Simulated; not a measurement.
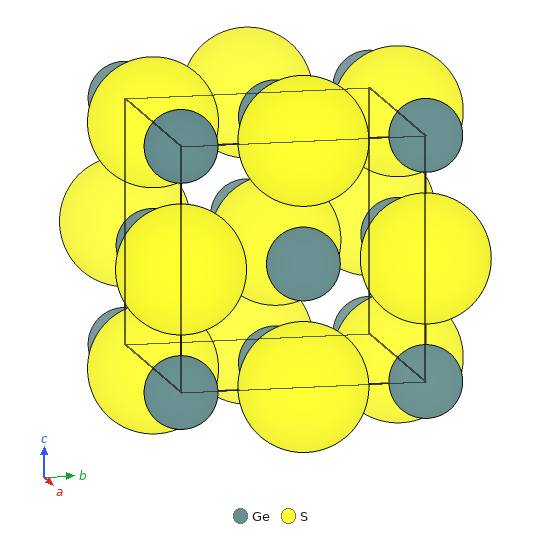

Crystal structure, space-filling style, seen slightly off an axis. One conventional unit cell is outlined, and atoms on its boundary appear in each equivalent place.

GeS, rock salt (NaCl type), space group Fm-3m (No. 225), a = 5.709 Å, b = 5.709 Å, c = 5.709 Å, α = 90.00°, β = 90.00°, γ = 90.00°. The initial geometry was a structure type filled with these elements by a generator (whether the compound takes this form wasn't checked). The cell was then strained or its atoms displaced on purpose. It was run through an electronic-structure code as a DFT input.

This one geometry was computed with an electronic-structure code (DFT, plane waves, PAW) at three levels of theory: HSE06, r2SCAN and PBE. It was relaxed with r2SCAN and then strained.

Q: How does the band gap change with the level of theory?

A: PBE: a gap of 0.38 eV, direct; r2SCAN: a gap of 0.51 eV, direct; HSE06: a gap of 0.79 eV, direct.

Q: Collect the results in a table.

A:
| level | cutoff (eV) | k-mesh of the run's cell | gap (eV) | pressure (GPa) |
| --- | --- | --- | --- | --- |
| HSE06 | 420 | 6×6×6 | 0.79 | -8.4 |
| r2SCAN | 500 | 8×8×8 | 0.51 | -8.3 |
| PBE | 420 | 8×8×8 | 0.38 | -7.0 |

Gaps are taken on the k-mesh, the band path or extra points of each run.

Wall times with 2 atoms in the input: PBE single point, 1.2 s; r2SCAN single point, 2.3 s; HSE06 single point, 32 s. They ran on 4 threads (processor not recorded). Launch command: `dft run input.yaml --threads 4 --pin off --max-ram 3686MiB --backend cpu --events-out ev --progress --plain --runs-dir out`. This isn't a like-for-like benchmark. The program was a development build.
